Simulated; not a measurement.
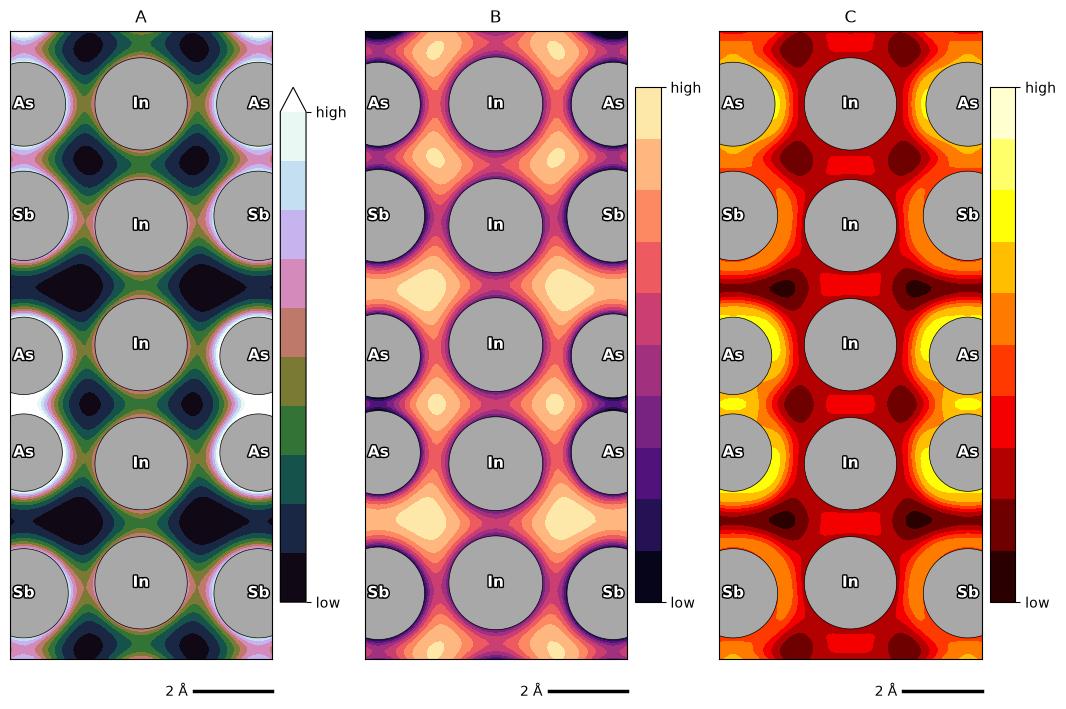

In$_{5}$Sb$_{2}$As$_{3}$: 3 fields on the (100) plane of the standardised cell, with unlabelled colour scales. Grey discs cover the atomic cores.

Space group Pmm2; a structure generated by program, which may or may not match a known phase.

Theory: DFT PBE, scalar-relativistic, plane waves, PAW.

Question: The panels show electron localisation function, electrostatic potential energy of an electron and valence pseudo-density in some order. Assign them.

Answer: Panel A: valence pseudo-density. Panel B: electrostatic potential energy of an electron (low next to the atoms, rising into the space between them). Panel C: electron localisation function. From the grid: As–As (2.48 Å): the density is about 0.53 e/Å³ at the midpoint; the ELF peaks at about 0.75 between the atoms. Sb–As (2.86 Å): ρ is about 0.31 e/Å³ halfway; the ELF is about 0.55 at the midpoint.

Run time: the PBE cell relaxation behind this (10 atoms in its input) needed 70 min on one thread of Intel Xeon Platinum 8488C (Sapphire Rapids), with a peak memory of 1.9 GiB. The host was shared with other jobs. The program was a development build.
